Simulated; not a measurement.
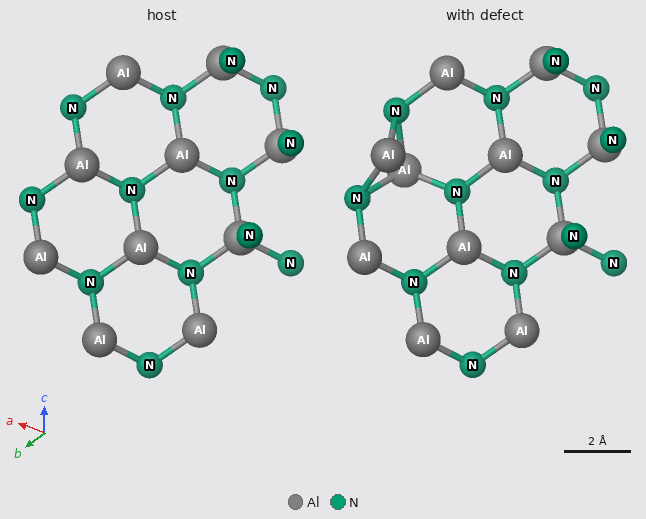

Left: perfect AlN. Right: the same region with a pair of point defects, after relaxing the atoms in a supercell of 64 sites. Style: ball-and-stick. Shown: the atoms within 5.4 Å of one point, in a slice 3.4 Å thick across the line of sight, from a free direction.

The calculation used an electronic-structure code, DFT, PBEsol, PAW, plane waves. Settings: plane-wave cutoff 420 eV; k-point mesh 1 × 1 × 1; mesh shifted by (0.25, 0.25, 0.25); collinear spin. Fermi-Dirac smearing of 0.01 eV. A uniform background neutralises the charged cell. The axes drawn are those of the host's conventional cell.

Q: What kind of defect was made?

A: A nitrogen atom is replaced by aluminium and an extra nitrogen atom is put between the host's atoms (an interstitial), the two sites 2.2 Å apart.

The charge state of the cell is +2.

Q: What does the relaxation do around it?

A: In the host the N atom has 4 Al at 1.90 Å; the Al atom ends with 5 N at 1.85 to 2.16 Å, 1 Al at 2.21 Å. The N atom starts at a place that has, in the undisturbed host, about 4 Al at 1.89 to 1.90 Å, 6 N at 2.19 Å around it and ends with 4 Al at 1.85 to 1.94 Å. Of the host's atoms, an aluminium atom moves furthest from its site, by 0.81 Å. The Al atom itself moves about 1.85 Å from where it was put, the exact value depending on how a shift of the host is counted. The N atom itself moves about 2.21 Å from where it was put, the exact value depending on how a shift of the host is counted. The cell's net moment is 1.00 μB.

Limits of the set-up: the cell is charged, on a uniform background, and energies carry no finite-size correction.

Timing: the PBEsol relaxation behind this (65 atoms in its input) needed 33 s of wall time on one NVIDIA GB300 GPU, with 8 threads of Arm Neoverse V2. The command was `dft run in.yaml --threads 8 --pin off --max-ram 118750MiB --runs-dir r --events-out ev --progress --plain --backend cuda --devices 0,`. The machine was shared, so the time is rough. The program was a development build.
